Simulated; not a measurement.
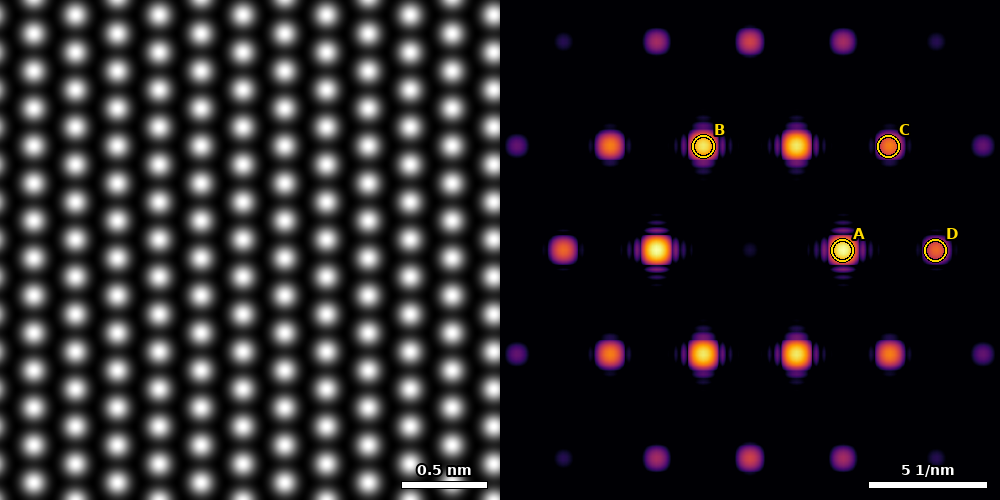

Dark-field STEM-like image of Ba (Im-3m, No. 229) along [210]. Simulation: incoherent imaging, intensity Z^1.7 per atom, probe width 1.05 Å, thin sample. The probe carries 15 % of its weight in a tail 2.5 times as wide. The display is stretched by a gamma of 0.8; percentages refer to the linear signal. Structure: the input geometry of a calculation.

The right panel is the modulus of the image's Fourier transform on a logarithmic scale.

a = 5.020 Å, b = 5.020 Å, c = 5.020 Å, α = 90.00°, β = 90.00°, γ = 90.00°

Index the marked spots and give their plane spacings (the zone axis points at the viewer; indices equivalent by symmetry, or all signs reversed, are as good).

Answer. A: (0 0 -2), d = 2.51 Å; B: (-1 2 1), d = 2.05 Å; C: (-1 2 -3), d = 1.34 Å; D: (0 0 -4), d = 1.25 Å. A and B enclose 114°, and every spot obeys the zone law hu + kv + lw = 0 for [210].

A run of the PBE single point behind this took 3.4 s of wall time on 2 threads (processor not recorded). The program was a development build.
